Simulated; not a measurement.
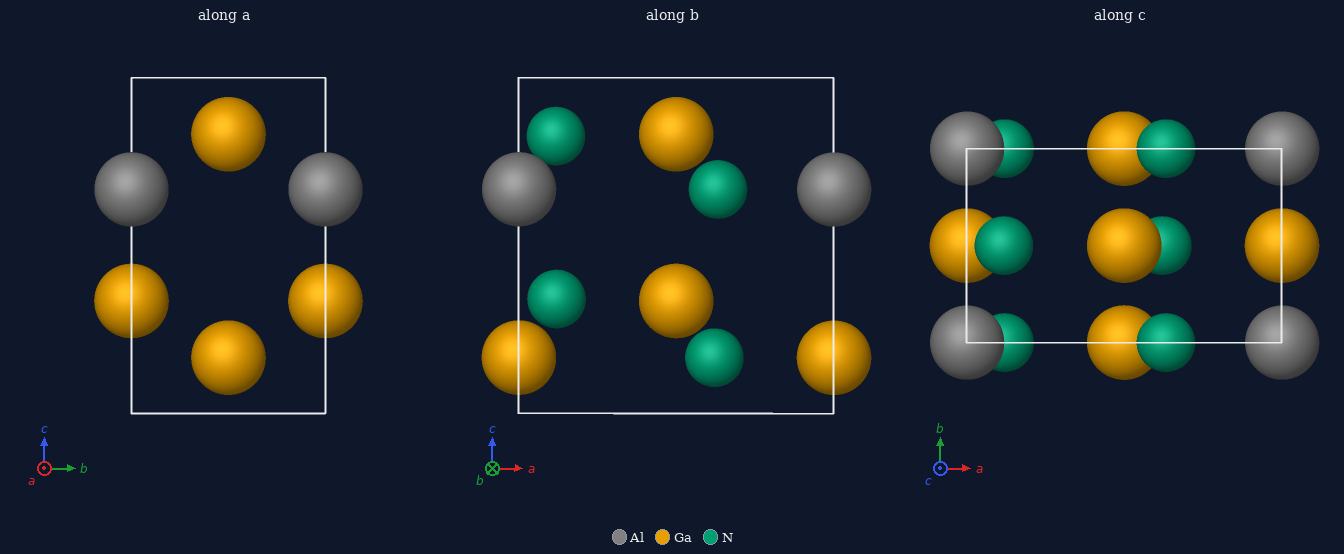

Spheres-only representation of a periodic structure, projected along the a axis, along the b axis and along the c axis. The edges of the conventional unit cell are marked.

Lattice parameters: a = 5.139 Å, b = 3.163 Å, c = 5.477 Å, α = 90.00°, β = 90.04°, γ = 90.00°.

Write down what is shown as a table of Wyckoff sites, with free fractional coordinates to two decimals.

Space group Pm (No. 6).
| atom | site | x | y | z |
| --- | --- | --- | --- | --- |
| Al | 1a | 0.00 | 0.00 | 0.67 |
| Ga | 1b | 0.00 | 0.50 | 0.17 |
| Ga | 1b | 0.50 | 0.50 | 0.83 |
| Ga | 1a | 0.50 | 0.00 | 0.34 |
| N | 1a | 0.63 | 0.00 | 0.67 |
| N | 1b | 0.62 | 0.50 | 0.17 |
| N | 1b | 0.12 | 0.50 | 0.83 |
| N | 1a | 0.12 | 0.00 | 0.34 |

Starting structure: a structure type filled with these elements by a generator (whether the compound takes this form wasn't checked). Earlier steps of the study may have refined or changed the cell and positions. The program was used for an electronic-structure calculation on it.
